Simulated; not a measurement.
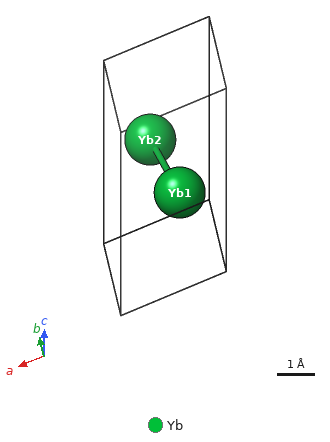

Fig. 1: The input geometry of run A (ball-and-stick view of the cell of the calculation, seen at an oblique angle; atoms are numbered from 1 in the order of the input).

# Two runs on Yb

System: Yb (P6₃/mmc, 2 atoms in the cell).
Method of run A: DFT, revPBE, plane waves (420 eV) with PAW, scalar-relativistic, no spin polarisation.

Text and figures count atoms from 1; the logs count them from 0 in places.

Input, run A:
```yaml
crystal:
  lattice:
    - [3.6076939826, 0.0, 0.0]
    - [-1.8038469913, 3.124354638, 0.0]
    - [0.0, 0.0, 5.9333317492]
  atoms:
    - { symbol: Yb, position: [0.3333333333, 0.6666666667, 0.25] }
    - { symbol: Yb, position: [0.6666666667, 0.3333333333, 0.75] }
hamiltonian:
  xc: revpbe
  pseudopotentials:
    kind: paw
    paw:
      Yb: "pseudopotentials/Yb.paw"
basis:
  ecutwfc: 420
  fft_grid_basis: typed
kpoints:
  mp_grid: { grid: [11, 11, 6], shift: [0, 0, 0] }
magnetization:
  spin_polarized: false
scf:
  occupations: { method: fermi_dirac, width: 0.1 }
  lower_state_search: "off"
output:
  stress: true
  write_density: true
  write_potential: true
  elf: true
  volumetric_format: npy
```

Command:
```bash
dft run input.yaml --threads 2 --pin off --max-ram 5120MiB --backend cpu --events-out ev --progress --plain --runs-dir out
```

Hardware: 2 threads of Intel Xeon (Granite Rapids), 128 GiB of memory available, shared host.

Output, shortened to warnings, some set-up lines, iterations and results (run A):
```
Basis set: ecut = 420 eV, 1291 PW (Γ)
Symmetry: 24 space group operations
k-points: 64 of 726
Initial density: superposition of atomic densities (neutral atoms: chi_scale 0, normalization atom), corrected by the library's trained network
[...]
SCF iter   1: F=—  HF=-27607.396707 eV  |F-HF|=—  |Δ(HF+E_count)|=         —  Δρ=5.70e-3  dr2=1.71e-2  ethr=1.77e-3  ⟨swp⟩=5.7  Hψ=7479  notcnv=0
SCF iter   2: F=—  HF=-27607.384256 eV  |F-HF|=—  |Δ(HF+E_count)|=   1.25e-2  Δρ=2.24e-3  dr2=2.88e-3  ethr=3.57e-5  ⟨swp⟩=2.1  Hψ=4071  notcnv=0
SCF iter   3: F=—  HF=-27607.382930 eV  |F-HF|=—  |Δ(HF+E_count)|=   1.33e-3  Δρ=1.31e-3  dr2=1.14e-3  ethr=6.01e-6  ⟨swp⟩=1.1  Hψ=1924  notcnv=0
SCF iter   4: F=—  HF=-27607.382639 eV  |F-HF|=—  |Δ(HF+E_count)|=   2.91e-4  Δρ=2.64e-4  dr2=5.80e-5  ethr=2.38e-6  ⟨swp⟩=2.2  Hψ=3477  notcnv=0
SCF iter   5: F=—  HF=-27607.382658 eV  |F-HF|=—  |Δ(HF+E_count)|=   1.90e-5  Δρ=1.26e-4  dr2=1.96e-5  ethr=1.21e-7  ⟨swp⟩=2.6  Hψ=3347  notcnv=0
SCF iter   6: F=—  HF=-27607.382654 eV  |F-HF|=—  |Δ(HF+E_count)|=   4.17e-6  Δρ=5.55e-5  dr2=2.96e-6  ethr=4.08e-8  ⟨swp⟩=2.0  Hψ=2968  notcnv=0
SCF iter   7: F=—  HF=-27607.382653 eV  |F-HF|=—  |Δ(HF+E_count)|=   3.49e-7  Δρ=1.82e-5  dr2=2.11e-7  ethr=6.17e-9  ⟨swp⟩=2.4  Hψ=3375  notcnv=0
SCF iter   8: F=—  HF=-27607.382653 eV  |F-HF|=—  |Δ(HF+E_count)|=   2.37e-7  Δρ=4.20e-6  dr2=7.10e-9  ethr=2.08e-10  ⟨swp⟩=12.2  Hψ=18597  notcnv=0
SCF iter   9: F=-27607.382653 eV  HF=-27607.382653 eV  |F-HF|=3.04e-9  |Δ(HF+E_count)|=   8.69e-8  Δρ=1.21e-6  dr2=6.19e-10  ethr=1.48e-11  ⟨swp⟩=10.6  Hψ=16325  notcnv=0
SCF 1 converged in 9 iterations: F = -27607.382653 eV  dr2 = 6.19e-10
SCF converged after 9 iterations
Free energy (F): -27607.382653 eV
Harris-Foulkes:  -27607.382653 eV  (|F-HF|=3.04e-9)
Internal energy: -27607.204206 eV  (E = F + TS)
E sigma→0 (E₀):  -27607.293430 eV
Entropy (-TS):   -0.178447 eV (-89.223 meV/atom)
Fermi energy:    11.642556 eV
--- Per-component energies (eV) ---
  E_band       = 42.159196
  E_kinetic    = 711.915309
  E_local      = -12258.496873  (includes V_loc(G=0)·N_el)
  E_nonlocal   = 1092.879690
  E_hartree    = 5332.295620
  E_xc         = -328.317432
  E_vxc        = -408.104223  (∫ρ·V_xc dr)
  E_paw        = -14721.797496  (= ΣΔE_a)
  E_vpaw       = 239.374954  (= ΣTr[D̂ρ^β])
  E_aug_tail   = 0.000006  (compensation charges beyond the density's cutoff)
  E_ewald      = -7435.476003
  E_core_change = -0.207027  (= ΣΔE_core)
  E_smearing   = -0.178447  (= −TS)
  E_closure    = 0.000000  (closes the sum)
  Σ components = -27607.382653   (vs F -27607.382653, Δ=0.00e0)
--- Stress (GPa, compression-positive) ---
        2.513597       0.000000       0.000000
        0.000000       2.513597       0.000000
        0.000000       0.000000       2.454733
  P = ⅓ Tr σ = 2.4940 GPa (24.940 kbar)
```

The input of run B differs as follows (lines with − go, lines with + come):
```diff
-    - [3.6076939826, 0.0, 0.0]
-    - [-1.8038469913, 3.124354638, 0.0]
-    - [0.0, 0.0, 5.9333317492]
+    - [3.7138629992, 0.0, 0.0]
+    - [-1.8569314996, 3.2162997035, 0.0]
+    - [0.0, 0.0, 6.1079407931]
```

What does this change do to the results?

With the same functional and potentials, run B lies 28.8 meV per atom lower. The pressure goes from 2.49 to 0.66 GPa. The volume per atom goes from 33.44 to 36.48 Å³. The number of SCF iterations is the same. The plane waves at Γ go from 1291 to 1401.

Output, shortened to warnings, some set-up lines, iterations and results (run B):
```
Basis set: ecut = 420 eV, 1401 PW (Γ)
Symmetry: 24 space group operations
k-points: 64 of 726
Initial density: superposition of atomic densities (neutral atoms: chi_scale 0, normalization atom), corrected by the library's trained network
[...]
SCF iter   1: F=—  HF=-27607.456551 eV  |F-HF|=—  |Δ(HF+E_count)|=         —  Δρ=5.32e-3  dr2=1.63e-2  ethr=1.77e-3  ⟨swp⟩=5.6  Hψ=7074  notcnv=0
SCF iter   2: F=—  HF=-27607.442440 eV  |F-HF|=—  |Δ(HF+E_count)|=   1.41e-2  Δρ=1.92e-3  dr2=2.28e-3  ethr=3.40e-5  ⟨swp⟩=2.0  Hψ=4033  notcnv=0
SCF iter   3: F=—  HF=-27607.440650 eV  |F-HF|=—  |Δ(HF+E_count)|=   1.79e-3  Δρ=1.26e-3  dr2=1.09e-3  ethr=4.76e-6  ⟨swp⟩=1.1  Hψ=1925  notcnv=0
SCF iter   4: F=—  HF=-27607.440218 eV  |F-HF|=—  |Δ(HF+E_count)|=   4.32e-4  Δρ=3.48e-4  dr2=1.08e-4  ethr=2.27e-6  ⟨swp⟩=2.3  Hψ=3193  notcnv=0
SCF iter   5: F=—  HF=-27607.440244 eV  |F-HF|=—  |Δ(HF+E_count)|=   2.59e-5  Δρ=1.34e-4  dr2=2.47e-5  ethr=2.25e-7  ⟨swp⟩=2.2  Hψ=3306  notcnv=0
SCF iter   6: F=—  HF=-27607.440242 eV  |F-HF|=—  |Δ(HF+E_count)|=   1.88e-6  Δρ=6.17e-5  dr2=3.99e-6  ethr=5.14e-8  ⟨swp⟩=2.0  Hψ=2972  notcnv=0
SCF iter   7: F=—  HF=-27607.440242 eV  |F-HF|=—  |Δ(HF+E_count)|=   2.83e-7  Δρ=1.61e-5  dr2=1.19e-7  ethr=8.31e-9  ⟨swp⟩=2.2  Hψ=3406  notcnv=0
SCF iter   8: F=—  HF=-27607.440241 eV  |F-HF|=—  |Δ(HF+E_count)|=   3.18e-7  Δρ=4.72e-6  dr2=9.14e-9  ethr=2.08e-10  ⟨swp⟩=11.6  Hψ=17516  notcnv=0
SCF iter   9: F=-27607.440241 eV  HF=-27607.440241 eV  |F-HF|=7.13e-10  |Δ(HF+E_count)|=   8.30e-8  Δρ=1.52e-6  dr2=1.38e-9  ethr=1.90e-11  ⟨swp⟩=9.7  Hψ=15350  notcnv=0
SCF 1 converged in 9 iterations: F = -27607.440241 eV  dr2 = 1.38e-9
SCF converged after 9 iterations
Free energy (F): -27607.440241 eV
Harris-Foulkes:  -27607.440241 eV  (|F-HF|=7.13e-10)
Internal energy: -27607.255864 eV  (E = F + TS)
E sigma→0 (E₀):  -27607.348052 eV
Entropy (-TS):   -0.184378 eV (-92.189 meV/atom)
Fermi energy:    10.558544 eV
--- Per-component energies (eV) ---
  E_band       = -10.951702
  E_kinetic    = 707.589354
  E_local      = -12631.436064  (includes V_loc(G=0)·N_el)
  E_nonlocal   = 1098.139821
  E_hartree    = 5492.611728
  E_xc         = -326.467901
  E_vxc        = -405.598966  (∫ρ·V_xc dr)
  E_paw        = -14724.569361  (= ΣΔE_a)
  E_vpaw       = 235.131859  (= ΣTr[D̂ρ^β])
  E_aug_tail   = 0.000005  (compensation charges beyond the density's cutoff)
  E_ewald      = -7222.916419
  E_core_change = -0.207027  (= ΣΔE_core)
  E_smearing   = -0.184378  (= −TS)
  E_closure    = 0.000000  (closes the sum)
  Σ components = -27607.440241   (vs F -27607.440241, Δ=0.00e0)
--- Stress (GPa, compression-positive) ---
        0.663449      -0.000000       0.000000
       -0.000000       0.663449       0.000000
        0.000000       0.000000       0.638669
  P = ⅓ Tr σ = 0.6552 GPa (6.552 kbar)
```

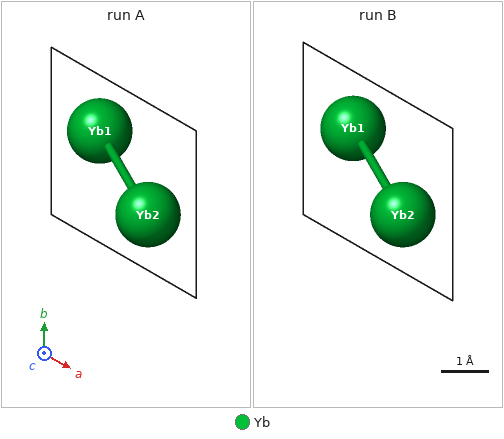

Fig. 2: The two input geometries at one scale (ball-and-stick view of the cell of the calculation, along the c axis). No atom moves by more than 0.005 Å relative to the cell. Cell: a = b 3.608 → 3.714 Å (+2.9 %), c 5.933 → 6.108 Å (+2.9 %). Volume +9.1 %. Among the contacts that change: Yb1–Yb2 3.625 → 3.732 Å, Yb1–Yb1 3.608 → 3.714 Å.

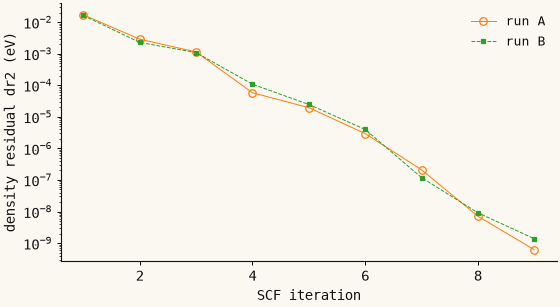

Fig. 3: Convergence of the two runs: density residual dr2 against the SCF iteration. Run A takes 9 iterations in all, and run B takes 9.

The two runs side by side:

| quantity | run A | run B |
| --- | --- | --- |
| outcome | converged | converged |
| free energy per atom (eV) | −13803.6913 | −13803.7201 |
| energy per atom, smearing taken to zero (eV) | −13803.6467 | −13803.6740 |
| pressure (GPa) | 2.49 | 0.66 |
| volume per atom (Å³) | 33.44 | 36.48 |
| SCF iterations | 9 | 9 |
| irreducible k-points | 64 | 64 |
| plane waves at Γ | 1291 | 1401 |
| wall time (shared host) | 2.6 s | 2.8 s |
